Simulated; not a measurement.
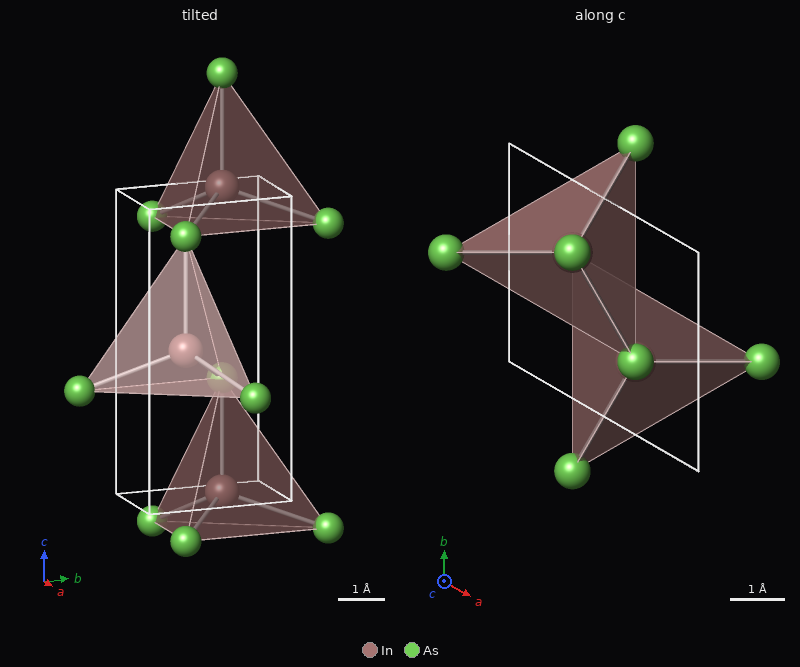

View slightly off an axis and along the c axis, drawn as a polyhedral model. The edges of the conventional unit cell are marked. Some atoms of the next cells are drawn as well.

InAs, wurtzite, space group P6_3mc (No. 186), a = 4.096 Å, b = 4.096 Å, c = 6.725 Å, α = 90.00°, β = 90.00°, γ = 120.00°. The cell started as a structure type filled with these elements by a generator (whether the compound takes this form wasn't checked). The cell was then strained or its atoms displaced on purpose. It went into a calculation with the program.

This one geometry was computed with an electronic-structure code (DFT, plane waves, PAW) at three levels of theory: PBE, HSE06 and r2SCAN. It was relaxed with r2SCAN and then strained.

Q: Which level gives the highest pressure at this volume, and what does that say about its equilibrium volume?

A: Highest: PBE (14.5 GPa), which points to the largest equilibrium volume. Lowest, with the smallest volume: HSE06 (12.6 GPa) and r2SCAN (12.6 GPa). Levels within 0.5 GPa of each other can't be told apart.

Q: How does the band gap change with the level of theory?

A: PBE: a gap of 0.50 eV, direct; r2SCAN: a gap of 1.00 eV, direct; HSE06: a gap of 1.32 eV, direct.

Q: Collect the results in a table.

A:
| level | cutoff (eV) | k-mesh of the run's cell | gap (eV) | pressure (GPa) |
| --- | --- | --- | --- | --- |
| PBE | 420 | 12×12×4 | 0.50 | 14.5 |
| HSE06 | 420 | 6×6×4 | 1.32 | 12.6 |
| r2SCAN | 500 | 12×12×4 | 1.00 | 12.6 |

Gaps are taken on the k-mesh, the band path or extra points of each run.

Wall time of the runs with 4 atoms in the input: PBE single point, 5.2 s; r2SCAN single point, 15 s; HSE06 single point, 1.9 min. They ran on 4 threads of Arm Neoverse V1. Launch command: `dft run input.yaml --threads 4 --pin off --max-ram 4608MiB --backend cpu --events-out ev --progress --plain --runs-dir out`. The times give a sense of scale, and aren't a controlled comparison. The hosts were shared, so the times are rough. The program was a development build.
